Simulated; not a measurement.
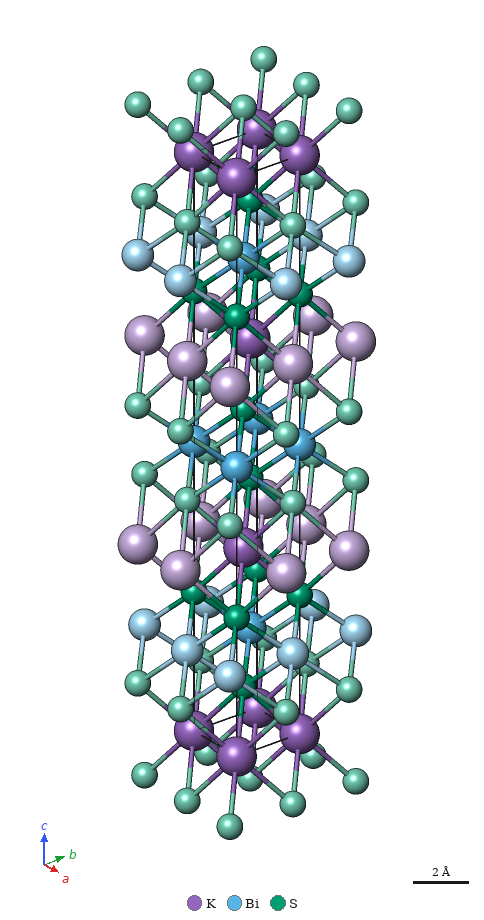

The structure above is drawn in ball-and-stick style and viewed slightly off an axis. Atoms at the boundary of the conventional unit cell (the box) are drawn once for each face, edge or corner they touch. Periodic images bonded to atoms of the box are shown as well, in fainter colours.

KBiS$_{2}$, α-NaFeO₂ type, space group R-3m (No. 166), a = 3.929 Å, b = 3.929 Å, c = 22.181 Å, α = 90.00°, β = 90.00°, γ = 120.00°. The cell started as a structure type filled with these elements by a generator (whether the compound takes this form wasn't checked). The cell was then strained or its atoms displaced on purpose. It went into a calculation with the program.

This one geometry was computed with an electronic-structure code (DFT, plane waves, PAW) at three levels of theory: r2SCAN, PBE and HSE06. It was relaxed with r2SCAN and then strained.

> How does the band gap change with the level of theory?

PBE: a gap of 1.76 eV, indirect; r2SCAN: a gap of 2.10 eV, indirect; HSE06: a gap of 2.40 eV, indirect.

> Collect the results in a table.

| level | cutoff (eV) | k-mesh of the run's cell | gap (eV) | pressure (GPa) |
| --- | --- | --- | --- | --- |
| r2SCAN | 500 | 8×8×8 | 2.10 | 5.3 |
| PBE | 420 | 8×8×8 | 1.76 | 6.2 |
| HSE06 | 420 | 6×6×6 | 2.40 | 4.9 |

Gaps are taken on the k-mesh, the band path or extra points of each run.

Wall times with 4 atoms in the input: PBE single point, 5 s; r2SCAN single point, 14 s; HSE06 single point, 5.6 min. They ran on 4 threads (processor not recorded). Launch command: `dft run input.yaml --threads 4 --pin off --max-ram 3686MiB --backend cpu --events-out ev --progress --plain --runs-dir out`. This isn't a like-for-like benchmark. The program was a development build.
